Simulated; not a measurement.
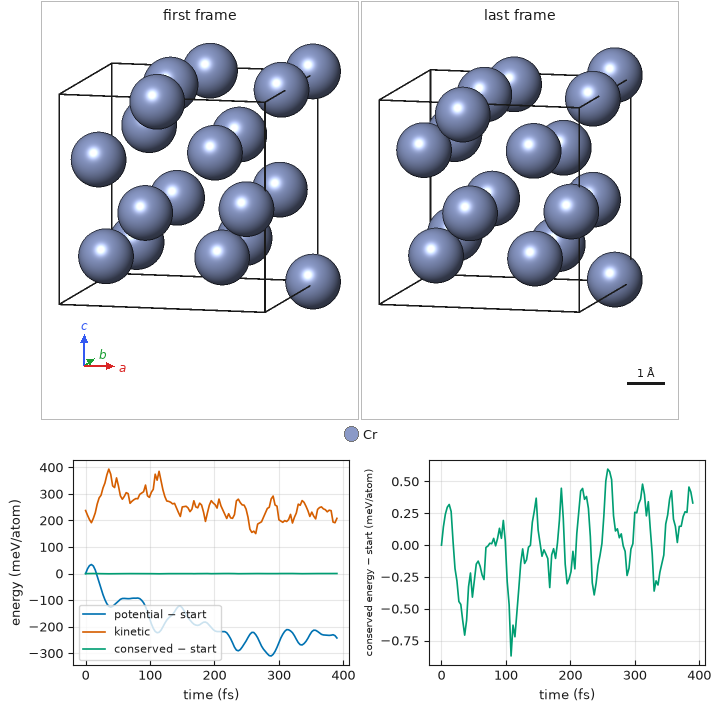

First-principles dynamics of a 16-atom cell of Cr, 390 fs long. It starts from the last geometry of an earlier run, with fresh velocities. Style: spheres-only. Shown: the simulation cell, slightly off an axis.

These are results of DFT PBEsol, scalar-relativistic, plane waves, PAW, not measurements. Settings: plane-wave cutoff 420 eV; k-point mesh 2 × 2 × 2; Fermi-Dirac smearing 0.24 eV; volume 1.05 times that of the reference cell; Langevin thermostat and barostat (NPT); set temperature 1960 K; time step 3 fs; friction 0.01 per fs; target pressure 5 GPa.

Q: How well is the energy conserved, and can the run be trusted?

A: The conserved quantity stays between −0.87 and 0.6 meV per atom of its start. A straight-line fit has a slope that amounts to +0.42 meV per atom over 390 fs (0.2 % of the mean kinetic energy), and the ripple about it is 0.5 % of the kinetic energy's fluctuation. With a drift under 2 % and a ripple under 7 %, the integration is accurate. The mean temperature in the second half is 1773 K (standard deviation 253 K). The pressure hasn't settled at its target of 5.0 GPa. The potential energy in the second half lies on average 245 meV per atom below the first frame. The mean pressure there is 9.2 GPa. The volume ends −8.0 % from the start.

Limits of the set-up: the k-point mesh may be coarse for a cell with partly filled bands.

The run took 14 min on 2 threads of Arm Neoverse V2 (shared host), peak memory 0.82 GiB.
